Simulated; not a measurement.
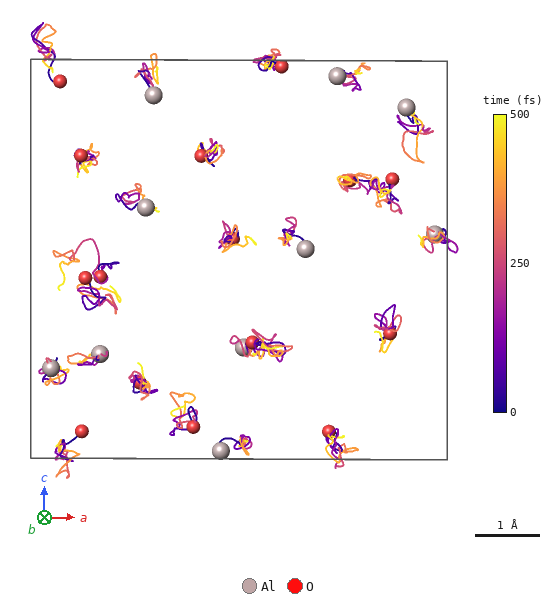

A Born-Oppenheimer molecular dynamics run of an amorphous cell of composition Al2O3 (25 atoms in the cell), 500 fs long. It starts from the last geometry of an earlier run, with fresh velocities. Lines trace each atom's path, coloured by time; spheres stand at the starting positions. Seen along the b axis in the simulation cell.

The calculation used DFT PBE, scalar-relativistic, plane waves, PAW. Set-up: plane-wave cutoff 420 eV; k-point mesh 1 × 1 × 1; Fermi-Dirac smearing 0.103 eV; volume 1.05 times that of the reference crystal; set temperature 1200 K; time step 2 fs.

### How do the atoms move?

Root-mean-square distances from the starting positions over the second half, with the common drift of all atoms taken out: O 0.45 Å, Al 0.38 Å. Against the typical shortest distance between atoms in the first frame, about 1.7 Å these are wide excursions, but the first-neighbour bonds of the start all hold: the network flexes, or its layers or units shift against each other, without breaking. The mean temperature in the second half is 1132 K (standard deviation 212 K). The potential energy in the second half lies on average 132 meV per atom below the first frame. The mean pressure there is 13.2 GPa.

Limits of the set-up: the periodic images lie only 6.3 Å apart, so the values are limited by the cell's size.

The run took 3.3 min on 2 threads of Arm Neoverse V1 (shared host), peak memory 0.36 GiB.
